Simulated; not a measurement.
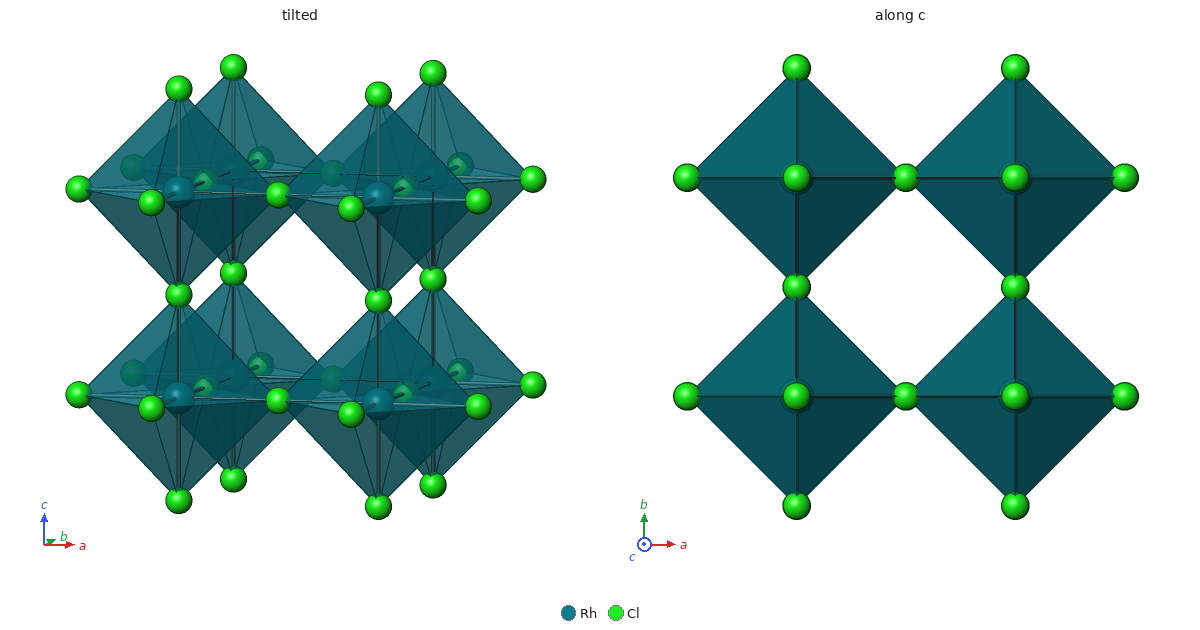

View slightly off an axis and along the c axis, drawn as a polyhedral model. One conventional unit cell is outlined, and atoms on its boundary appear in each equivalent place. A few atoms beyond the faces are included.

RhCl3, ReO₃ type, space group Pm-3m (No. 221), a = 4.777 Å, b = 4.777 Å, c = 4.777 Å, α = 90.00°, β = 90.00°, γ = 90.00°. Its origin is a structure type filled with these elements by a generator (whether the compound takes this form wasn't checked). Earlier steps of the study, as a rule a relaxation of our own, may have changed the cell and positions, so they can lie some per cent off the listed ones. The program was used for an electronic-structure calculation on it.

This one geometry was computed with an electronic-structure code (DFT, plane waves, PAW) at five levels of theory: PBE, PBEsol, PBE with spin-orbit coupling, r2SCAN and LDA.

### Which level gives the highest pressure at this volume, and what does that say about its equilibrium volume?

Highest: PBE (0.0 GPa) and PBE with spin-orbit coupling (0.1 GPa), which points to the largest equilibrium volume. Lowest, with the smallest volume: LDA (-4.6 GPa). Levels within 0.5 GPa of each other can't be told apart.

### How does the band gap change with the level of theory?

All levels give a metal.

### Collect the results in a table.

| level | cutoff (eV) | k-mesh of the run's cell | gap (eV) | pressure (GPa) |
| --- | --- | --- | --- | --- |
| PBE | 420 | 8×8×8 | metal | 0.0 |
| PBEsol | 420 | 8×8×8 | metal | -2.7 |
| PBE with spin-orbit coupling | 420 | 8×8×8 | metal | 0.1 |
| r2SCAN | 500 | 8×8×8 | metal | -1.4 |
| LDA | 420 | 8×8×8 | metal | -4.6 |

Gaps are taken on the k-mesh, the band path or extra points of each run.

Wall time of the runs with 4 atoms in the input: LDA single point, 2.3 s; PBEsol single point, 2.4 s; r2SCAN single point, 6.9 s; PBE single point with spin-orbit coupling, 18 s; PBE single point, 19 s. They ran on 2 threads of Arm Neoverse V2. Launch command: `dft run input.yaml --threads 2 --pin off --max-ram 2662MiB --backend cpu --events-out ev --progress --plain --runs-dir out`. This isn't a like-for-like benchmark. The hosts were shared, so the times are rough. The program was a development build.
